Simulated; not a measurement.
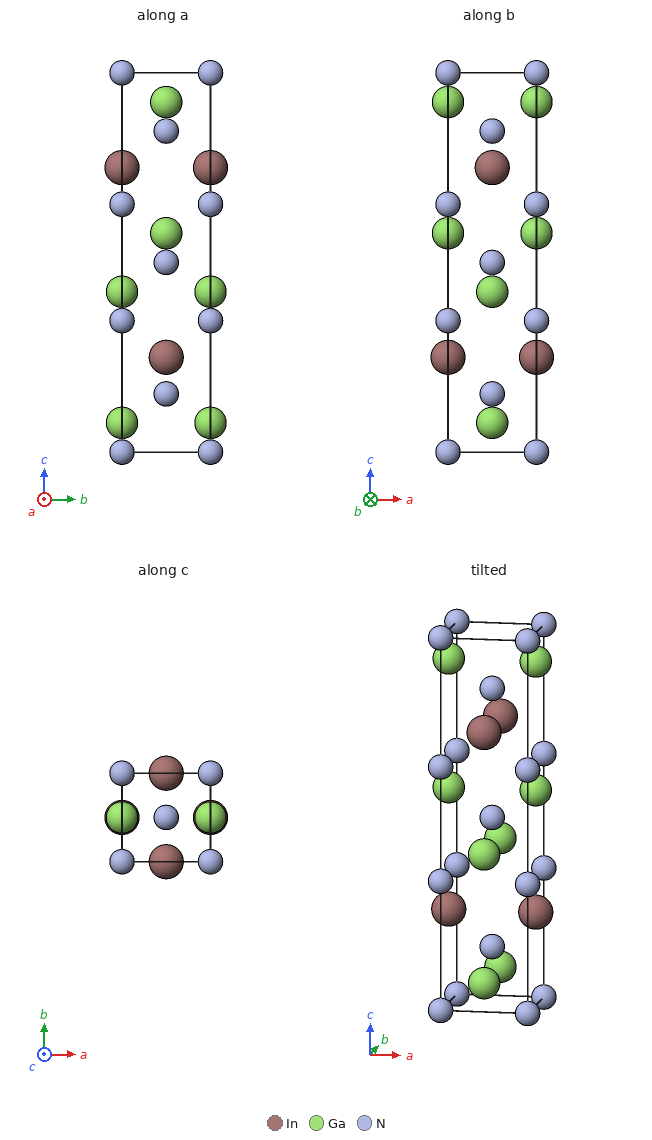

A spheres-only picture of a crystal structure, seen along the a axis, along the b axis, along the c axis and slightly off an axis. The edges of the conventional unit cell are marked.

Lattice parameters: a = 3.3214 Å, b = 3.3214 Å, c = 14.2366 Å, α = 90.000°, β = 90.000°, γ = 90.000°.

### Convert the drawing into a CIF in P1 with every atom of the cell, with free fractional coordinates to two decimals.

```cif
data_structure
_symmetry_space_group_name_H-M 'P 1'
_symmetry_Int_Tables_number 1
_cell_length_a 3.3214
_cell_length_b 3.3214
_cell_length_c 14.2366
_cell_angle_alpha 90.000
_cell_angle_beta 90.000
_cell_angle_gamma 90.000
_cell_volume 157.05
loop_
_atom_site_label
_atom_site_type_symbol
_atom_site_fract_x
_atom_site_fract_y
_atom_site_fract_z
_atom_site_occupancy
In1 In 0.50 0.00 0.75 1
Ga1 Ga 0.50 0.00 0.42 1
Ga2 Ga 0.00 0.50 0.58 1
N1 N 0.50 0.50 0.50 1
N2 N 0.00 0.00 0.65 1
N3 N 0.00 0.00 0.35 1
In2 In 0.00 0.50 0.25 1
Ga3 Ga 0.00 0.50 0.92 1
Ga4 Ga 0.50 0.00 0.08 1
N4 N 0.00 0.00 0.00 1
N5 N 0.50 0.50 0.15 1
N6 N 0.50 0.50 0.85 1
```

The cell started as a structure type filled with these elements by a generator (whether the compound takes this form wasn't checked). The picture shows the end point of a geometry optimisation with DFT PBE, scalar-relativistic, plane waves, PAW.

Cost: the PBE cell relaxation behind this (12 atoms in its input) took 55 s (wall time) on 4 threads of Intel Xeon Platinum 8375C (Ice Lake), with a peak memory of 0.72 GiB. The command was `dft run input.yaml --threads 4 --pin off --max-ram 8192MiB --backend cpu --events-out ev --progress --plain --runs-dir out`. The host was shared with other jobs. The program was a development build.
